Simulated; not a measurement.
System: antifluorite-type Na₂S, space group Fm-3m (No. 225), 3 atoms in the primitive cell, relaxed with r2SCAN; unstrained, cubic a = 6.511 Å. The cell is strained along x with the other two lengths held; symmetry fixes the atoms. Points keep the names and reduced coordinates of the unstrained primitive cell. PBE, built-in PAW set, no spin polarisation, no spin-orbit coupling, 8×8×8 k mesh, 420 eV cutoff, Fermi-Dirac smearing of 0.02 eV.

At 0 % the lowest conduction levels at the points plotted lie 2.53 eV (Γ), 3.85 eV (X [010]/[001]), 3.85 eV (X [100]) and 4.85 eV (L) above the valence top at Γ.

### How does each level move from −2.78 % to +3.65 %?

Γ falls by 0.20 eV, X [010]/[001] stays within 0.05 eV, X [100] stays within 0.03 eV and L falls by 0.27 eV. Straight lines through the points have slopes of −32 at Γ, −5 at X [010]/[001], −1 at X [100] and −41 at L (meV for each 1 % of strain). The lowest is the one at Γ, over the whole range, so among these points the gap stays direct.

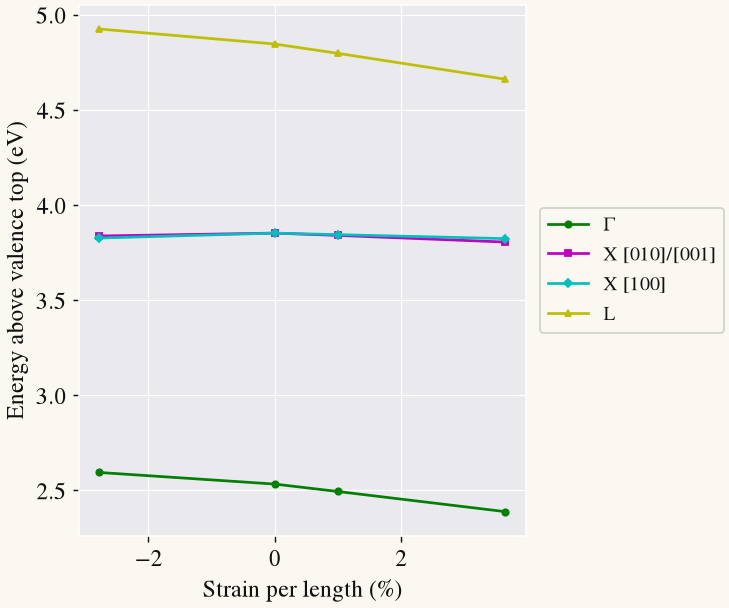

Lowest conduction level at each named k point, counted from the valence-band top at Γ. The names follow the standardised cell of this lattice; in reduced coordinates of the cell that was run, L is (0.5, 0.5, 0.5).

| strain | Γ (eV) | X [010]/[001] (eV) | X [100] (eV) | L (eV) |
| --- | --- | --- | --- | --- |
| −2.78 % | 2.59 | 3.84 | 3.83 | 4.93 |
| 0 % | 2.53 | 3.85 | 3.85 | 4.85 |
| +1 % | 2.49 | 3.84 | 3.84 | 4.80 |
| +3.65 % | 2.39 | 3.81 | 3.82 | 4.66 |

The strain splits the threefold valence top at Γ, and levels count from its highest part. LDA, GGA and most meta-GGA functionals understate gaps. The cell was built by a generator and needn't be a form met in nature.

Run times: 4 timed runs behind this (PBE single point; inputs of 3 atoms) took 2.5 to 4 s of wall time each, on 2 to 4 threads of Arm Neoverse N1 (where recorded). Some hosts were shared, so the times are rough. The program was a development build.
